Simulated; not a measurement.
**Band-structure calculation, with input and output: Ti₃Al**

Ti₃Al (P-62m, 4 atoms in the cell), computed with DFT PBE, scalar-relativistic, plane waves, PAW, no spin polarisation.

The structure was made by a generator, so it may or may not be a known phase.

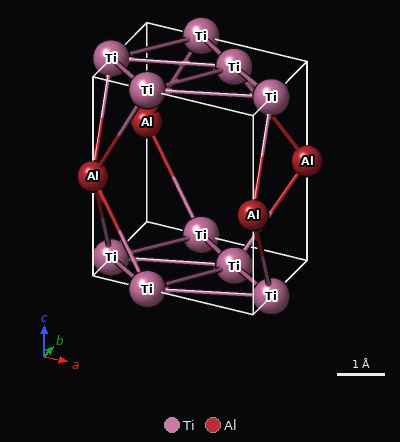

The structure as given in the input (ball-and-stick view of the cell of the calculation, seen slightly off an axis).

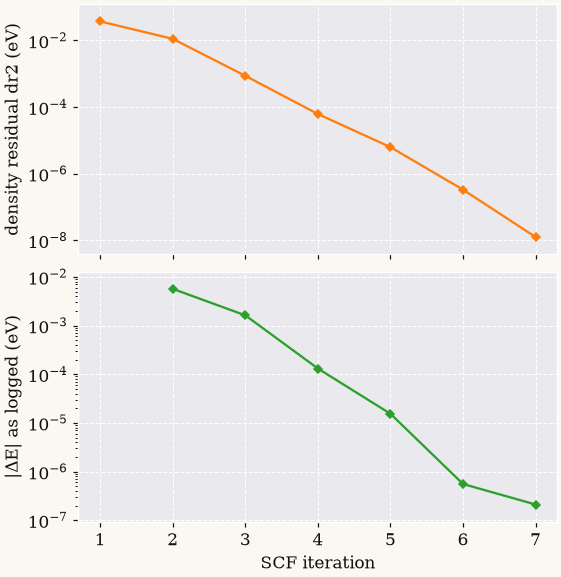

Convergence of the self-consistent field: density residual dr2 and size of the energy change against the SCF iteration. The residual falls at every step.

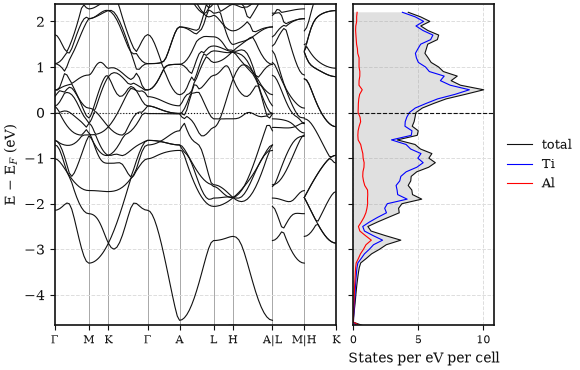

Band structure along Γ–M–K–Γ–A–L–H–A|L–M|H–K and density of states (projected on Löwdin-orthogonalised atomic shells), with energies from the Fermi level. Bands cross the Fermi level: a metal at this level of theory.

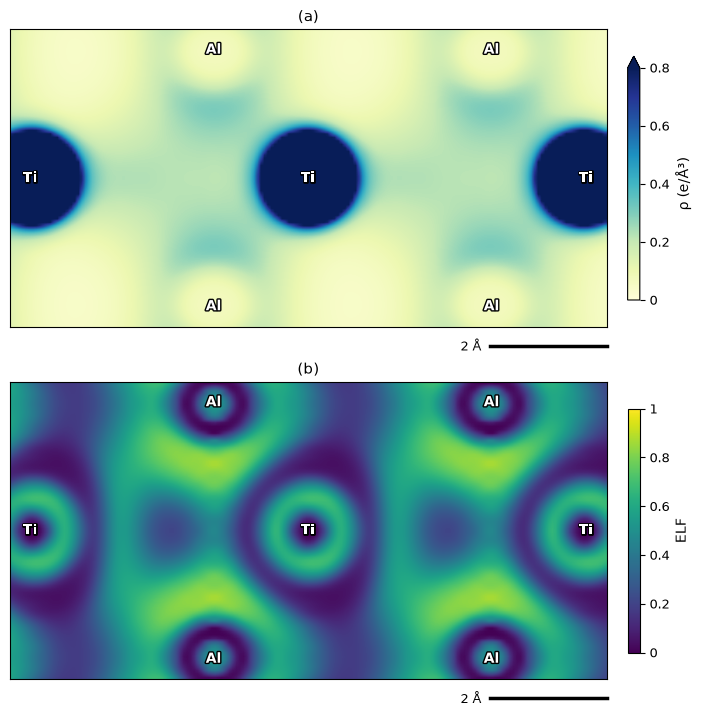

(a) valence pseudo-density; (b) electron localisation function on the (010) plane of the conventional cell. Atoms in the plane: Ti and Al. Ti–Al (2.74 Å): ρ is about 0.24 e/Å³ halfway; the ELF is about 0.50 at the midpoint (no localised pair between them). Away from the nuclei the density in this plane falls to 0.04 e/Å³ at its lowest. The strong features right at Ti lie inside the PAW spheres (semicore, d or f shells) and say nothing about bonding. In a PAW calculation such maps are meaningful between the atoms, not at the nuclei.

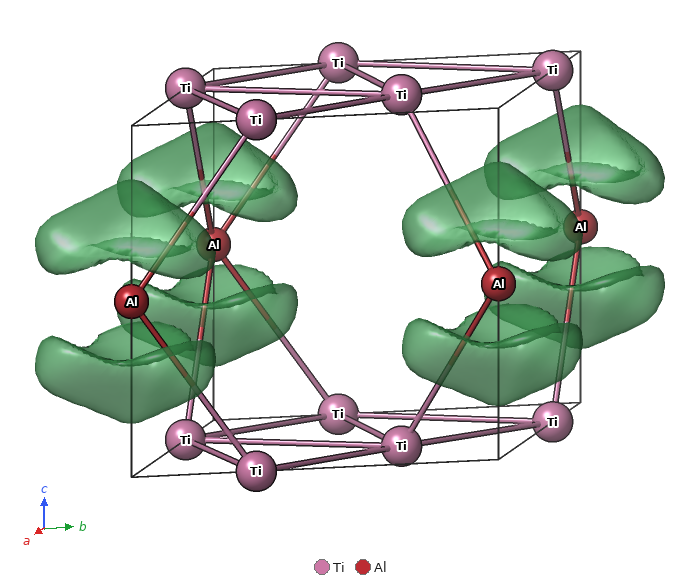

Isosurface of the ELF at 0.7 (green), seen slightly off an axis. Core shells and regions of very low density are left out. Sticks mark near contacts. The outline is the cell set on symmetry axes. Along the contacts the grid gives the following. Ti–Ti (2.73 Å): the ELF is about 0.25 at the midpoint (no localised pair between them). Ti–Al (2.74 Å): the ELF is about 0.50 at the midpoint (no shared electron pair).

The input that produced these results follows, with the program's output.

### Input
```yaml
crystal:
  lattice:
    - [4.7728744672, 0.0, 0.0]
    - [-2.3864372336, 4.1334305377, 0.0]
    - [0.0, 0.0, 4.4055321067]
  atoms:
    - { symbol: Ti, position: [0.3402295596, 0.0, 0.0] }
    - { symbol: Ti, position: [0.0, 0.3402295596, 0.0] }
    - { symbol: Ti, position: [0.6597704404, 0.6597704404, 0.0] }
    - { symbol: Al, position: [0.0, 0.0, 0.5] }
basis:
  ecutwfc: 420
kpoints:
  mp_grid: { grid: [12, 12, 10] }
  band_path:
    path:
      - [[0.0, 0.0, 0.0], [0.5, 0.0, 0.0], [0.33333333, 0.33333333, 0.0], [0.0, 0.0, 0.0], [0.0, 0.0, 0.5], [0.5, 0.0, 0.5], [0.33333333, 0.33333333, 0.5], [0.0, 0.0, 0.5]]
      - [[0.5, 0.0, 0.5], [0.5, 0.0, 0.0]]
      - [[0.33333333, 0.33333333, 0.5], [0.33333333, 0.33333333, 0.0]]
    npoints: 14
hamiltonian:
  xc: pbe
scf:
  occupations: { method: gaussian, width: 0.1 }
  n_extra_bands: 10
output:
  forces: true
  stress: true
  eigenvalues: true
  populations: true
  dos: { projected: true, de: 0.02, nscf_kmesh: { grid: [15, 15, 12] } }
  bader: true
  write_density: true
  write_potential: true
  elf: true
  volumetric_format: npy
```

Launched with:
```bash
dft run input.yaml --threads 1 --pin off --max-ram 2560MiB --backend cpu --events-out ev --progress --plain --runs-dir out
```

### The program's output
```
scf.n_extra_bands = 10 over 20 filled bands (N_el = 39.0): the run solves 30 bands
Engine: dft, x86_64-unknown-linux-gnu
Pseudopotentials: kind: paw
Pseudopotential: Ti, paw, valence charge 12, recommended cutoff 420 eV (normal), Ti.paw
Pseudopotential: Al, paw, valence charge 3, recommended cutoff 420 eV (normal), Al.paw
Functional definition: PBE
  parameter kappa = 0.804
  parameter beta = 0.06672455060314922
  exchange = pbe_x(kappa = kappa, mu = beta*pi^2/3)
  correlation = pbe_c(beta = beta)
Crystal: 4 atoms, lattice volume = 86.914 Å³
Basis set: ecut = 420 eV, 1701 PW (Γ), exchange–correlation on 64×64×60 points (8 copies of the dense FFT grid, shifted against one another)
Bands: 30, of which v1, the nominal top of the filled ones, is band 20 counted from 1 (19 counted from 0)
Symmetry: 12 space group operations
Space group: P-62m (ITA 189), of the structure as read, at distance tolerance 4.4e-5 Å
k-points: 114 of 1440 (time reversal used)
Non-local potential: Ti, projectors of the file, l = 0: 3, l = 1: 2, l = 2: 3, l = 3: 1
Non-local potential: Al, projectors of the file, l = 0: 2, l = 1: 2, l = 2: 1
PAW form: soft (Blöchl's): semilocal exchange-correlation on the pseudo side does not see the compensation charge
PAW one-centre angular grid: Ti, 590 points (default); XC on 64 Gauss nodes
PAW one-centre angular grid: Al, 110 points (default); XC on 64 Gauss nodes
Initial density: superposition of atomic densities (neutral atoms: chi_scale 0, normalization atom), corrected by the library's trained network
Initial wavefunctions: pseudopotential atomic-orbital guess
Functional: x = pbe(κ = 0.804, μ = 0.2195149727645171), c = pbe(β = 0.06672455060314922)
SCF iter   1: F=—  HF=-8033.814326 eV  |F-HF|=—  |Δ(HF+E_count)|=         —  Δρ=6.01e-3  dr2=3.74e-2  ethr=1.77e-3  ⟨swp⟩=5.4  Hψ=14098  notcnv=0
preconditioner: auto → Kerker (q_TF=auto, 2.387 Å⁻¹)  [metal: Δε(μ)=0.003 eV  Ē_g=3.564 eV  σ=0.100 eV  W_gap=0.02  n_scr=20 (ndim 8)  ℏωp=15.4 eV  f_vac=0.000  D(μ)=5.00/eV (n_scr^D=46)]
SCF iter   2: F=—  HF=-8033.808655 eV  |F-HF|=—  |Δ(HF+E_count)|=   5.67e-3  Δρ=2.96e-3  dr2=1.12e-2  ethr=9.60e-5  ⟨swp⟩=1.0  Hψ=4333  notcnv=0
SCF iter   3: F=—  HF=-8033.807039 eV  |F-HF|=—  |Δ(HF+E_count)|=   1.62e-3  Δρ=6.60e-4  dr2=8.68e-4  ethr=2.88e-5  ⟨swp⟩=2.1  Hψ=3676  notcnv=0
SCF iter   4: F=—  HF=-8033.806909 eV  |F-HF|=—  |Δ(HF+E_count)|=   1.31e-4  Δρ=2.01e-4  dr2=6.19e-5  ethr=2.22e-6  ⟨swp⟩=2.0  Hψ=3852  notcnv=0
SCF iter   5: F=—  HF=-8033.806893 eV  |F-HF|=—  |Δ(HF+E_count)|=   1.54e-5  Δρ=7.31e-5  dr2=6.26e-6  ethr=1.59e-7  ⟨swp⟩=2.3  Hψ=3753  notcnv=0
SCF iter   6: F=—  HF=-8033.806894 eV  |F-HF|=—  |Δ(HF+E_count)|=   5.56e-7  Δρ=1.98e-5  dr2=3.31e-7  ethr=1.61e-8  ⟨swp⟩=2.0  Hψ=3984  notcnv=0
SCF iter   7: F=-8033.806894 eV  HF=-8033.806894 eV  |F-HF|=8.65e-9  |Δ(HF+E_count)|=   2.11e-7  Δρ=4.06e-6  dr2=1.25e-8  ethr=2.56e-10  ⟨swp⟩=12.5  Hψ=19315  notcnv=0
SCF 1 converged in 7 iterations: F = -8033.806894 eV  dr2 = 1.25e-8
  greatest PAW one-centre occupation: 0.999 electrons in one spin orbital (limit 2), on the Ti atom at site 2 (counted from 0), in its partial waves of l = 0
NSCF: frozen V_eff on 129 k-points
NSCF: frozen V_eff on 189 k-points
SCF converged after 7 iterations
Free energy (F): -8033.806894 eV
Harris-Foulkes:  -8033.806894 eV  (|F-HF|=8.65e-9)
Internal energy: -8033.781912 eV  (E = F + TS)
E sigma→0 (E₀):  -8033.794403 eV
Entropy (-TS):   -0.024982 eV (-6.245 meV/atom)
Fermi energy:    8.717721 eV
--- Per-component energies (eV) ---
  E_band       = -621.961706
  E_kinetic    = 839.984541
  E_local      = -3747.034585  (includes V_loc(G=0)·N_el)
  E_nonlocal   = 39.828796
  E_hartree    = 1578.310207
  E_xc         = -329.318170
  E_vxc        = -390.967789  (∫ρ·V_xc dr)
  E_paw        = -3612.687472  (= ΣΔE_a)
  E_vpaw       = -520.395480  (= ΣTr[D̂ρ^β])
  E_aug_tail   = 0.000363  (compensation charges beyond the density's cutoff)
  E_ewald      = -2802.865592
  E_smearing   = -0.024982  (= −TS)
  E_closure    = 0.000000  (closes the sum)
  Σ components = -8033.806894   (vs F -8033.806894, Δ=0.00e0)
--- Forces (eV/Å), atoms counted from 1 ---
  atom   1  Ti    -0.00044157     0.00000000    -0.00000000
  atom   2  Ti     0.00022079    -0.00038241    -0.00000000
  atom   3  Ti     0.00022079     0.00038241     0.00000000
  atom   4  Al    -0.00000000     0.00000000     0.00000000
  max |Σ_I F_I| component: 5.78e-17 eV/Å
--- Stress (GPa, compression-positive) ---
        0.039179      -0.000000       0.000000
       -0.000000       0.039179       0.000000
        0.000000       0.000000       0.017983
  P = ⅓ Tr σ = 0.0321 GPa (0.321 kbar)
--- Band table (eV; the first three rows and the last of 114) ---
  k-point 0: bands = ["-48.0434", "-47.8712", "-47.8712", "-24.4479", "-24.4112", "-24.3664", "-24.3664", "-24.3240", "-24.2988", "-24.2988", "-23.7835", "-23.7835", "2.0351", "6.5726", "7.7041", "8.0064", "8.1078", "8.1078", "8.6944", "8.8629", "8.8629", "9.0672", "9.2146", "9.2146", "9.7909", "9.7909", "10.4292", "11.5445", "11.5445", "12.8869"]
  k-point 1: bands = ["-48.0434", "-47.8712", "-47.8712", "-24.4485", "-24.4112", "-24.3664", "-24.3664", "-24.3239", "-24.2990", "-24.2990", "-23.7835", "-23.7835", "2.1147", "6.3898", "7.7430", "8.0267", "8.1023", "8.1023", "8.6943", "8.8381", "8.8381", "9.0461", "9.2973", "9.2973", "9.7936", "9.7936", "10.2592", "11.5387", "11.5387", "12.9355"]
  k-point 2: bands = ["-48.0433", "-47.8712", "-47.8712", "-24.4499", "-24.4111", "-24.3663", "-24.3663", "-24.3237", "-24.2998", "-24.2998", "-23.7835", "-23.7835", "2.3498", "5.9237", "7.8073", "8.0828", "8.0828", "8.0867", "8.6938", "8.7866", "8.7866", "8.9925", "9.5257", "9.5257", "9.8080", "9.8080", "9.8869", "11.5220", "11.5220", "13.0099"]
  k-point 113: bands = ["-47.9352", "-47.9352", "-47.9165", "-24.4281", "-24.4281", "-24.3945", "-24.3555", "-24.3555", "-24.3467", "-23.9305", "-23.9305", "-23.9198", "4.0541", "6.0006", "6.8507", "6.8507", "6.8555", "6.8555", "8.5804", "9.4577", "9.4577", "10.0437", "10.0437", "10.0687", "10.0687", "10.2110", "10.5103", "11.0911", "11.2218", "11.2218"]
--- Löwdin populations: 4 sites ---
  site symbol       q [e]
     0     Ti     11.6583
     1     Ti     11.6583
     2     Ti     11.6583
     3     Al      3.7958
  spilling = 0.005877 (of n_electrons = 39.000000)
--- Bader charges: 4 sites ---
  site symbol  charge [e]  shift [e]
     0     Ti      0.2898     0.0015
     1     Ti      0.2898     0.0015
     2     Ti      0.2898     0.0015
     3     Al     -0.8693     0.0045
  estimated error of the sums over rays = 6.4e-4 e
```

### File bader_charges.tsv
```
# site	symbol	x_ang	y_ang	z_ang	partial_charge_e	electrons	volume_ang3	relative_density_drop	shared_charge_e	partial_wave_shift_e
# quadrature_error_electrons = 6.4e-4
0	Ti	1.6239	0.0000	0.0000	0.28976	21.71024	19.15	-	0.28976	0.00152
1	Ti	-0.8119	1.4063	0.0000	0.28977	21.71023	19.15	-	0.28977	0.00152
2	Ti	1.5745	2.7271	0.0000	0.28982	21.71018	19.15	-	0.28982	0.00152
3	Al	0.0000	0.0000	2.2028	-0.86934	13.86934	29.46	-	-0.86934	0.00455
```

### File populations.tsv
```
# site	symbol	l	j	q
# orbitals = lowdin
# n_electrons = 39.000000
# spilling = 0.005877
0	Ti	0_3S	-	1.901470
0	Ti	0_4S	-	0.763702
0	Ti	1_3P	-	5.980281
0	Ti	2_3D	-	3.012888
1	Ti	0_3S	-	1.901470
1	Ti	0_4S	-	0.763702
1	Ti	1_3P	-	5.980281
1	Ti	2_3D	-	3.012888
2	Ti	0_3S	-	1.901470
2	Ti	0_4S	-	0.763702
2	Ti	1_3P	-	5.980281
2	Ti	2_3D	-	3.012888
3	Al	0_3S	-	1.256976
3	Al	1_3P	-	2.538794
```

### Key numbers

```json
{"quantity": "outcome", "value": "converged"}
{"quantity": "space group (tolerance 0.01 Å)", "value": "P-62m (189)"}
{"quantity": "electrons treated", "value": "39"}
{"quantity": "free energy", "value": "−8033.8069 eV"}
{"quantity": "Fermi energy", "value": "8.718 eV"}
{"quantity": "gap on the k-point mesh", "value": "none (metallic)"}
{"quantity": "pressure", "value": "0.03 GPa"}
{"quantity": "largest force (length of the vector)", "value": "under 0.001 eV/Å"}
{"quantity": "hardware", "value": "1 thread of Intel Xeon (Emerald Rapids), 32 GiB of memory available, shared host"}
{"quantity": "wall time", "value": "62 s"}
{"quantity": "peak memory", "value": "0.64 GiB"}
```
